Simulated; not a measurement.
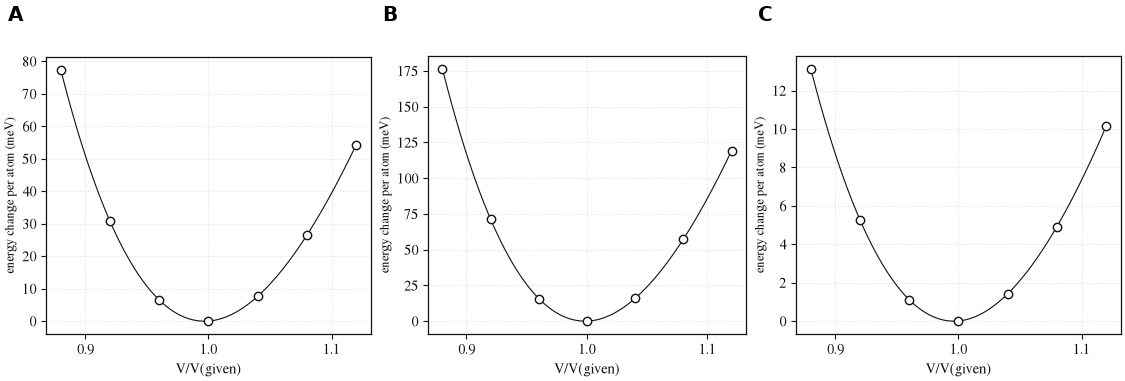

Each panel shows the energy change per atom against V/V(given) for one of these solids: Fe, P6_3/mmc (No. 194), 9.8 Å³/atom; Rb, P6_3/mmc (No. 194), 87.1 Å³/atom; Sn, Fm-3m (No. 225), 26.6 Å³/atom.

How it was computed, with an electronic-structure code: plane-wave DFT, scalar-relativistic PAW made under PBE with cores redone for the functional, no dispersion; the given relaxed cell is scaled uniformly, energy at zero smearing counts from the unscaled cell, pressure at the given Fermi-Dirac smearing is positive in compression. Level: PBEsol, no spin polarisation.

Question: Which panel belongs to which solid?

Answer: A is Sn (energy change per atom from 0.00 meV to 77.45 meV, V0 26.47 Å³/atom, B0 53.8 GPa); B is Fe (energy change per atom from 0 meV to 177 meV, V0 9.81 Å³/atom, B0 324 GPa); C is Rb (energy change per atom from 0.00 meV to 13.14 meV, V0 86.78 Å³/atom, B0 2.93 GPa).

For Fe, limits of the calculation: held non-magnetic: a magnetic state may lie lower.

Time and hardware: 21 timed runs behind this (PBEsol equation of state) took 0.88 to 3.3 s of wall time each (median 1.5 s), on 2 threads of Arm Neoverse V1 (where recorded). Some hosts were shared, so the times are rough. The program was a development build.
